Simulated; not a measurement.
# Band-structure calculation, with input and output: Al3GaAs4

System: Al3GaAs4 (8 atoms in the cell).
Method: DFT PBE, scalar-relativistic, plane waves, PAW, no spin polarisation.

The structure was made by a generator, so it may or may not be a known phase. Figures and captions count atoms from 1; the log counts them from 0 in places.

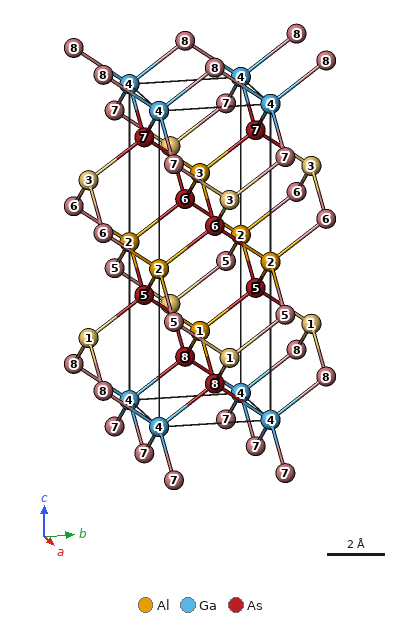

Figure 1. The input geometry (ball-and-stick view of the cell of the calculation, seen slightly off an axis; neighbours outside the cell are drawn fainter; atoms are numbered from 1 in the order of the input).

The input
```yaml
crystal:
  lattice:
    - [4.055481264, 0.0, 0.0]
    - [0.0, 4.055481264, 0.0]
    - [0.0, 0.0, 11.4558317532]
  atoms:
    - { symbol: Al, position: [0.5, 0.5, 0.2502373507] }
    - { symbol: Al, position: [0.0, 0.0, 0.5] }
    - { symbol: Al, position: [0.5, 0.5, 0.7497626493] }
    - { symbol: Ga, position: [0.0, 0.0, 0.0] }
    - { symbol: As, position: [0.5, 0.0, 0.3751053182] }
    - { symbol: As, position: [0.0, 0.5, 0.6248946818] }
    - { symbol: As, position: [0.5, 0.0, 0.8741314296] }
    - { symbol: As, position: [0.0, 0.5, 0.1258685704] }
basis:
  ecutwfc: 420
kpoints:
  mp_grid: { grid: [8, 8, 4] }
  band_path:
    path:
      - [[0.0, 0.0, 0.0], [0.0, 0.5, 0.0], [0.5, 0.5, 0.0], [0.0, 0.0, 0.0], [0.0, 0.0, 0.5], [0.0, 0.5, 0.5], [0.5, 0.5, 0.5], [0.0, 0.0, 0.5]]
      - [[0.0, 0.5, 0.0], [0.0, 0.5, 0.5]]
      - [[0.5, 0.5, 0.0], [0.5, 0.5, 0.5]]
    npoints: 14
hamiltonian:
  xc: pbe
scf:
  occupations: { method: gaussian, width: 0.02 }
  n_extra_bands: 20
output:
  forces: true
  stress: true
  eigenvalues: true
  populations: true
  dos: { projected: true, de: 0.02, nscf_kmesh: { grid: [12, 12, 6] } }
  bader: true
  write_density: true
  write_potential: true
  elf: true
  volumetric_format: npy
```

Command:
```bash
dft run input.yaml --threads 1 --pin off --max-ram 2560MiB --backend cpu --events-out ev --progress --plain --runs-dir out
```

Log
```
scf.n_extra_bands = 20 over 41 filled bands (N_el = 82.0): the run solves 61 bands
Engine: dft, aarch64-unknown-linux-gnu
Pseudopotentials: kind: paw
Pseudopotential: Al, paw, valence charge 3, recommended cutoff 420 eV (normal), Al.paw
Pseudopotential: Ga, paw, valence charge 13, recommended cutoff 420 eV (normal), Ga.paw
Pseudopotential: As, paw, valence charge 15, recommended cutoff 420 eV (normal), As.paw
Functional definition: PBE
  parameter kappa = 0.804
  parameter beta = 0.06672455060314922
  exchange = pbe_x(kappa = kappa, mu = beta*pi^2/3)
  correlation = pbe_c(beta = beta)
Crystal: 8 atoms, lattice volume = 188.413 Å³
Basis set: ecut = 420 eV, 3679 PW (Γ), exchange–correlation on 60×60×160 points (8 copies of the dense FFT grid, shifted against one another)
Bands: 61, of which v1, the nominal top of the filled ones, is band 41 counted from 1 (40 counted from 0)
Symmetry: 8 space group operations
Space group: P-4m2 (ITA 115), of the structure as read, at distance tolerance 5.7e-5 Å
k-points: 45 of 256 (time reversal used)
Non-local potential: Al, projectors of the file, l = 0: 2, l = 1: 2, l = 2: 1
Non-local potential: Ga, projectors of the file, l = 0: 2, l = 1: 2, l = 2: 3, l = 3: 1
Non-local potential: As, projectors of the file, l = 0: 2, l = 1: 2, l = 2: 3, l = 3: 1
PAW form: soft (Blöchl's): semilocal exchange-correlation on the pseudo side does not see the compensation charge
PAW one-centre angular grid: Al, 110 points (default); XC on 64 Gauss nodes
PAW one-centre angular grid: Ga, 590 points (default); XC on 64 Gauss nodes
PAW one-centre angular grid: As, 590 points (default); XC on 64 Gauss nodes
Initial density: superposition of atomic densities (neutral atoms: chi_scale 0, normalization atom), corrected by the library's trained network
Initial wavefunctions: pseudopotential atomic-orbital guess
Functional: x = pbe(κ = 0.804, μ = 0.2195149727645171), c = pbe(β = 0.06672455060314922)
SCF iter   1: F=—  HF=-24823.693671 eV  |F-HF|=—  |Δ(HF+E_count)|=         —  Δρ=1.80e-3  dr2=1.18e-2  ethr=1.77e-3  ⟨swp⟩=6.0  Hψ=11464  notcnv=0  defer=119
preconditioner: auto → Resta (q_TF=auto, 2.375 Å⁻¹)  ε∞=2.9  [insulator: Δε(μ)=1.260 eV  Ē_g=12.827 eV  σ=0.020 eV  W_gap=1.00  n_scr=48 (ndim 8)  ℏωp=17.5 eV  f_vac=0.025  D(μ)=0.00/eV (n_scr^D=0)  ε∞_Penn≈2.9]
SCF iter   2: F=—  HF=-24823.689877 eV  |F-HF|=—  |Δ(HF+E_count)|=   3.79e-3  Δρ=8.63e-4  dr2=2.51e-3  ethr=1.44e-5  ⟨swp⟩=2.0  Hψ=4413  notcnv=0  defer=627
SCF iter   3: F=—  HF=-24823.689781 eV  |F-HF|=—  |Δ(HF+E_count)|=   9.63e-5  Δρ=4.26e-4  dr2=3.12e-4  ethr=3.06e-6  ⟨swp⟩=2.0  Hψ=3317  notcnv=0  defer=627
SCF iter   4: F=—  HF=-24823.689621 eV  |F-HF|=—  |Δ(HF+E_count)|=   1.60e-4  Δρ=1.48e-4  dr2=6.83e-5  ethr=3.81e-7  ⟨swp⟩=2.0  Hψ=3057  notcnv=0  defer=627
SCF iter   5: F=—  HF=-24823.689758 eV  |F-HF|=—  |Δ(HF+E_count)|=   1.37e-4  Δρ=4.26e-5  dr2=6.69e-6  ethr=8.33e-8  ⟨swp⟩=2.1  Hψ=2988  notcnv=0  defer=627
SCF iter   6: F=—  HF=-24823.689763 eV  |F-HF|=—  |Δ(HF+E_count)|=   4.56e-6  Δρ=2.10e-5  dr2=1.74e-6  ethr=8.16e-9  ⟨swp⟩=2.0  Hψ=3963  notcnv=0  defer=627
SCF iter   7: F=-24823.689764 eV  HF=-24823.689764 eV  |F-HF|=1.13e-7  |Δ(HF+E_count)|=   1.27e-6  Δρ=5.80e-6  dr2=4.89e-8  ethr=1.22e-10  ⟨swp⟩=13.3  Hψ=19343  notcnv=0
SCF 1 converged in 7 iterations: F = -24823.689764 eV  dr2 = 4.89e-8
  greatest PAW one-centre occupation: 0.999 electrons in one spin orbital (limit 2), on the As atom at site 6 (counted from 0), in its partial waves of l = 2
NSCF: frozen V_eff on 129 k-points
NSCF: frozen V_eff on 112 k-points
SCF converged after 7 iterations
Free energy (F): -24823.689764 eV
Harris-Foulkes:  -24823.689764 eV  (|F-HF|=1.13e-7)
Internal energy: -24823.689764 eV  (E = F + TS)
E sigma→0 (E₀):  -24823.689764 eV
Fermi energy:    7.011669 eV
--- Per-component energies (eV) ---
  E_band       = -1153.901681
  E_kinetic    = 595.475954
  E_local      = -11189.788885  (includes V_loc(G=0)·N_el)
  E_nonlocal   = -2225.668316
  E_hartree    = 5811.887236
  E_xc         = -503.661301
  E_vxc        = -460.025438  (∫ρ·V_xc dr)
  E_paw        = -10733.812971  (= ΣΔE_a)
  E_vpaw       = 502.339485  (= ΣTr[D̂ρ^β])
  E_aug_tail   = -0.000091  (compensation charges beyond the density's cutoff)
  E_ewald      = -6578.121391
  E_smearing   = -0.000000  (= −TS)
  E_closure    = 0.000000  (closes the sum)
  Σ components = -24823.689764   (vs F -24823.689764, Δ=0.00e0)
--- Forces (eV/Å), atoms counted from 1 ---
  atom   1  Al    -0.00000000     0.00000000     0.00133123
  atom   2  Al    -0.00000000     0.00000000     0.00000000
  atom   3  Al    -0.00000000     0.00000000    -0.00133123
  atom   4  Ga    -0.00000000     0.00000000     0.00000000
  atom   5  As     0.00000000     0.00000000    -0.00019669
  atom   6  As     0.00000000     0.00000000     0.00019669
  atom   7  As     0.00000000     0.00000000    -0.00114213
  atom   8  As     0.00000000     0.00000000     0.00114213
  max |Σ_I F_I| component: 5.15e-18 eV/Å
--- Stress (GPa, compression-positive) ---
       -0.004499       0.000000      -0.000000
        0.000000      -0.004499       0.000000
       -0.000000       0.000000       0.004811
  P = ⅓ Tr σ = -0.0014 GPa (-0.014 kbar)
--- Band table (eV; the first three rows and the last of 45) ---
  k-point 0: bands = ["-28.2501", "-28.2501", "-28.2496", "-28.2494", "-28.2289", "-28.2285", "-28.2250", "-28.2250", "-28.2186", "-28.2186", "-28.1153", "-28.1150", "-28.1148", "-28.1148", "-28.1140", "-28.1140", "-28.1064", "-28.1061", "-28.1052", "-28.1048", "-8.0891", "-8.0205", "-8.0205", "-7.9837", "-7.9678", "-5.4883", "-4.7591", "-4.6422", "-3.5129", "0.7204", "2.7943", "3.1844", "4.1731", "4.1731", "4.9654", "4.9654", "5.0521", "5.0521", "6.3629", "6.3773", "6.3773", "7.6459", "7.8912", "8.5387", "8.7776", "8.9269", "9.9264", "9.9601", "10.4806", "10.4818", "10.4818", "12.8845", "12.8845", "13.1288", "13.1288", "13.4764", "13.7371", "14.7568", "15.3871", "15.6006", "16.2738"]
  k-point 1: bands = ["-28.2501", "-28.2501", "-28.2496", "-28.2494", "-28.2289", "-28.2285", "-28.2250", "-28.2250", "-28.2186", "-28.2186", "-28.1153", "-28.1150", "-28.1148", "-28.1148", "-28.1140", "-28.1140", "-28.1064", "-28.1061", "-28.1052", "-28.1048", "-8.0891", "-8.0205", "-8.0205", "-7.9837", "-7.9678", "-5.4417", "-5.0212", "-4.3242", "-3.6339", "0.8935", "2.1662", "3.8946", "4.2276", "4.2276", "4.6551", "4.6551", "5.4238", "5.4238", "5.7859", "6.2330", "6.2330", "7.8806", "8.2322", "8.4733", "8.6909", "9.3326", "9.4570", "10.0083", "10.3022", "10.7026", "10.7026", "12.0859", "12.0859", "13.2903", "13.9866", "13.9866", "14.5141", "14.9900", "15.1089", "15.4207", "15.9196"]
  k-point 2: bands = ["-28.2501", "-28.2501", "-28.2496", "-28.2494", "-28.2289", "-28.2285", "-28.2250", "-28.2250", "-28.2186", "-28.2186", "-28.1153", "-28.1150", "-28.1148", "-28.1148", "-28.1140", "-28.1140", "-28.1063", "-28.1061", "-28.1052", "-28.1048", "-8.0891", "-8.0205", "-8.0205", "-7.9837", "-7.9678", "-5.3513", "-5.2021", "-3.9911", "-3.8947", "1.2065", "1.6610", "4.3700", "4.3700", "4.4123", "4.4123", "4.6669", "5.0108", "5.7790", "5.7790", "5.9508", "5.9508", "7.9719", "8.2448", "8.7414", "8.9683", "9.2792", "9.4994", "9.8664", "9.8726", "11.2139", "11.2139", "11.3618", "11.3618", "13.8022", "14.0154", "14.8457", "14.8457", "15.1317", "15.1317", "15.4607", "15.4636"]
  k-point 44: bands = ["-28.2510", "-28.2498", "-28.2481", "-28.2481", "-28.2292", "-28.2292", "-28.2258", "-28.2249", "-28.2175", "-28.2175", "-28.1155", "-28.1151", "-28.1141", "-28.1141", "-28.1132", "-28.1132", "-28.1058", "-28.1058", "-28.1053", "-28.1053", "-8.0690", "-8.0690", "-7.9988", "-7.9861", "-7.9708", "-3.5454", "-3.5454", "-3.4544", "-3.4544", "0.1709", "1.0989", "1.1008", "1.1357", "3.6548", "3.6856", "3.6966", "3.7699", "3.8381", "3.8381", "3.8459", "3.8459", "8.7896", "8.7896", "9.0495", "9.0495", "9.1427", "9.6225", "9.6410", "9.9358", "14.2024", "14.2024", "14.4576", "14.4576", "14.7106", "14.8041", "14.9406", "15.1326", "16.5423", "16.5630", "16.5679", "17.4450"]
--- Löwdin populations: 8 sites ---
  site symbol       q [e]
     0     Al      2.6161
     1     Al      2.6094
     2     Al      2.6161
     3     Ga     12.9267
     4     As     15.3402
     5     As     15.3402
     6     As     15.1789
     7     As     15.1789
  spilling = 0.002359 (of n_electrons = 82.000000)
--- Bader charges: 8 sites ---
  site symbol  charge [e]  shift [e]
     0     Al      1.9453     0.0012
     1     Al      1.9458     0.0013
     2     Al      1.9453     0.0012
     3     Ga      0.6896     0.0000
     4     As     -1.9448     0.0013
     5     As     -1.9448     0.0013
     6     As     -1.3182     0.0005
     7     As     -1.3182     0.0005
  estimated error of the sums over rays = 3.8e-4 e
```

File bader_charges.tsv
```
# site	symbol	x_ang	y_ang	z_ang	partial_charge_e	electrons	volume_ang3	relative_density_drop	shared_charge_e	partial_wave_shift_e
# quadrature_error_electrons = 3.8e-4
0	Al	2.0277	2.0277	2.8667	1.94525	11.05475	8.53	-	1.94525	0.00119
1	Al	0.0000	0.0000	5.7279	1.94576	11.05424	8.53	-	1.94576	0.00129
2	Al	2.0277	2.0277	8.5892	1.94525	11.05475	8.53	-	1.94525	0.00119
3	Ga	0.0000	0.0000	0.0000	0.68964	30.31036	17.72	-	0.68964	0.00005
4	As	2.0277	0.0000	4.2971	-1.94478	34.94478	38.54	-	-1.94478	0.00129
5	As	0.0000	2.0277	7.1587	-1.94479	34.94479	38.54	-	-1.94479	0.00129
6	As	2.0277	0.0000	10.0139	-1.31816	34.31816	34.00	-	-1.31816	0.00053
7	As	0.0000	2.0277	1.4419	-1.31816	34.31816	34.00	-	-1.31816	0.00053
```

File populations.tsv
```
# site	symbol	l	j	q
# orbitals = lowdin
# n_electrons = 82.000000
# spilling = 0.002359
0	Al	0_3S	-	0.904903
0	Al	1_3P	-	1.711200
1	Al	0_3S	-	0.902307
1	Al	1_3P	-	1.707058
2	Al	0_3S	-	0.904903
2	Al	1_3P	-	1.711200
3	Ga	0_4S	-	1.140565
3	Ga	1_4P	-	1.796926
3	Ga	2_3D	-	9.989182
4	As	0_4S	-	1.475654
4	As	1_4P	-	3.867945
4	As	2_3D	-	9.996641
5	As	0_4S	-	1.475654
5	As	1_4P	-	3.867945
5	As	2_3D	-	9.996641
6	As	0_4S	-	1.479719
6	As	1_4P	-	3.702277
6	As	2_3D	-	9.996922
7	As	0_4S	-	1.479719
7	As	1_4P	-	3.702277
7	As	2_3D	-	9.996922
```

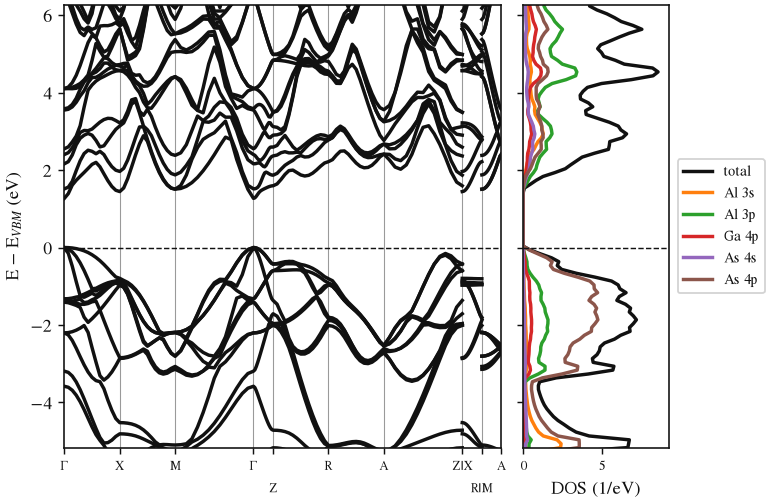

Figure 2. Band structure along Γ–X–M–Γ–Z–R–A–Z|X–R|M–A and density of states (projected on Löwdin-orthogonalised atomic shells), with energies from the valence-band top. There is a gap of 1.27 eV on this path, direct, at Γ.

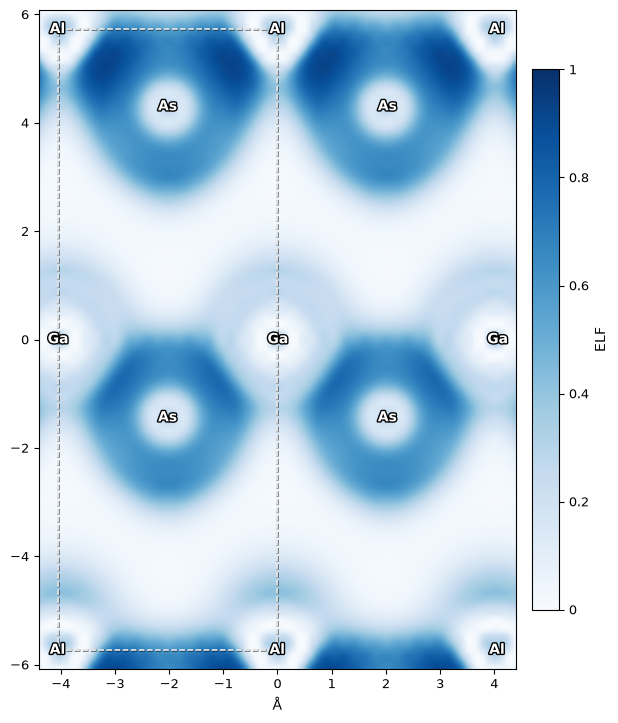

Figure 3. ELF on the (010) plane of the conventional cell. The section cuts through Al, Ga and As sites. Al–As (2.48 Å): the ELF peaks at about 0.95 between the atoms, as expected for localised, shared-pair bonding. The strong features right at Ga lie inside the PAW spheres (semicore, d or f shells) and say nothing about bonding. The plotted fields are those of the smooth pseudo-waves, so they aren't physical inside the PAW spheres.

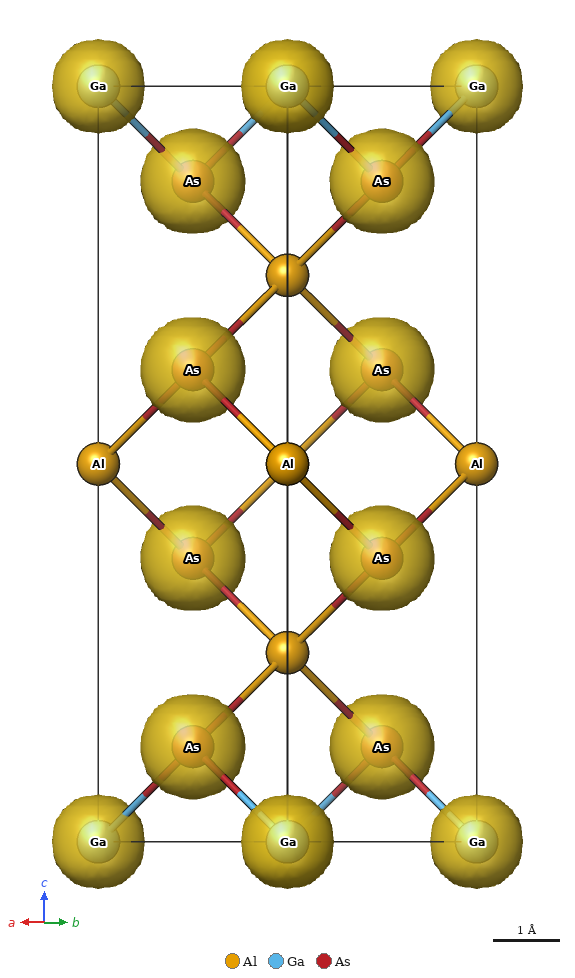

Figure 4. Isosurface of the valence charge density (pseudo) at 1 e/Å³ (yellow), seen along [110]. Sticks mark near contacts. The outline is the cell set on symmetry axes. At this value the density breaks into separate islands; it holds about 65 % of the electrons treated as valence (semicore included). It is pinched off along the Al–As (2.48 Å) and Ga–As (2.49 Å) contacts. On the grid the lowest density along these lines, outside the cores, is 0.34 e/Å³ (Al–As, 2.48 Å) and 0.45 e/Å³ (Ga–As, 2.49 Å).

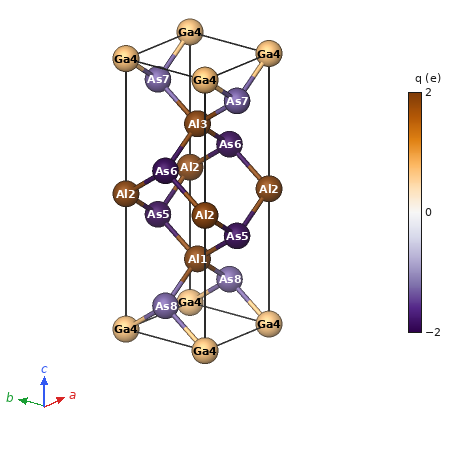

Figure 5. Bader charges, as the colour of each atom (ball-and-stick view of the cell of the calculation, seen at an oblique angle; atoms are numbered from 1 in the order of the input). By element: Al +1.95, Ga +0.69 and As −1.94 to −1.32 e.

Key numbers

```tsv
quantity	value
outcome	converged
space group (tolerance 0.01 Å)	P-4m2 (115)
electrons treated	82
free energy	−24823.6898 eV
Fermi energy	7.012 eV
gap on the k-point mesh	1.27 eV
gap on the band path	1.27 eV
pressure	0.00 GPa
largest force (length of the vector)	0.001 eV/Å
hardware	1 thread of Arm Neoverse V2, 24 GiB of memory available, shared host
wall time	5 min
peak memory	1 GiB
```
